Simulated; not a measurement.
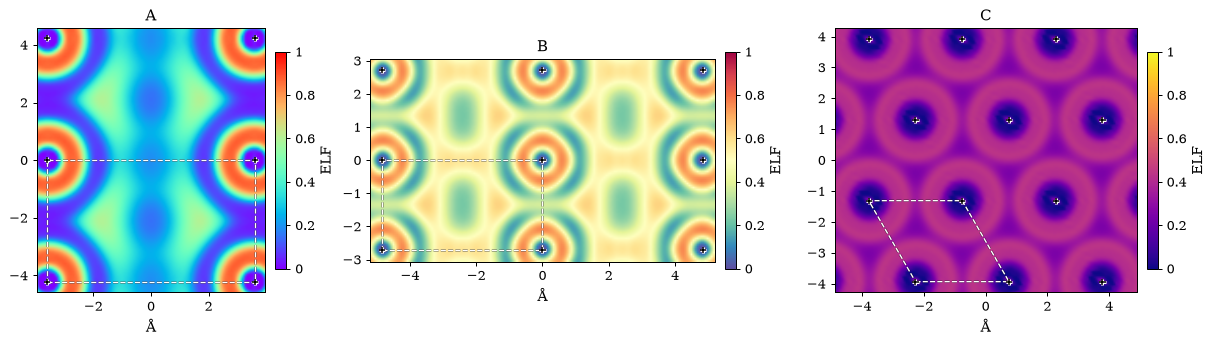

The ELF of 3 systems, each on a plane through atoms (crosses mark nuclei in the plane).

All numbers below come from DFT, r2SCAN, plane waves (500 eV) with PAW, scalar-relativistic.

System 1: Ba, the (100) plane of the conventional cell. Space group P6/mmm; set up as Ba, omega (AlB2-type); a generated structure, not necessarily the stable one; changed on purpose from its base cell (volume × 0.96).

```xyz
3
Lattice="7.2216 0.0000 0.0000 -3.6108 6.2541 0.0000 0.0000 0.0000 4.2379" Properties=species:S:1:pos:R:3 pbc="T T T"
Ba    0.0000    0.0000    0.0000
Ba    0.0000    4.1694    2.1190
Ba    3.6108    2.0847    2.1190
```

System 2: Ta, the (100) plane of the conventional cell. Space group P6/mmm; set up as Ta, omega (AlB2-type); a generated structure, not necessarily the stable one; computed without spin polarisation.

```
Ta
1.0
     4.84931    0.00000    0.00000
    -2.42466    4.19963    0.00000
     0.00000    0.00000    2.71223
Ta
3
Direct
  0.00000 0.00000 0.00000
  0.33333 0.66667 0.50000
  0.66667 0.33333 0.50000
```

System 3: Ge, the (001) plane of the conventional cell. Space group P6₃/mmc; set up as Ge, dhcp; a generated structure, not necessarily the stable one.

Match each panel to its system.

Answer. Panel A is system 1, Ba: the plane holds Ba. Ba–Ba (4.24 Å): the ELF is about 0.05 at the midpoint; no localised pair shows between them. Panel B is system 2, Ta: the plane holds Ta. Ta–Ta (2.71 Å): the ELF is about 0.35 at the midpoint. Panel C is system 3, Ge: the plane holds Ge. Ge–Ge (3.03 Å): the ELF is about 0.35 at the midpoint.

Timing: 3 timed runs behind this (inputs of 3 to 4 atoms) took 34 to 54 s of wall time each, on one thread of Intel Xeon Platinum 8259CL (Skylake/Cascade Lake). Among them: r2SCAN equation of state, 54 s. Launch command: `dft run input.yaml --threads 1 --pin off --max-ram 3584MiB --backend cpu --events-out ev --progress --plain --runs-dir out`. The hosts were shared, and the program was a development build.
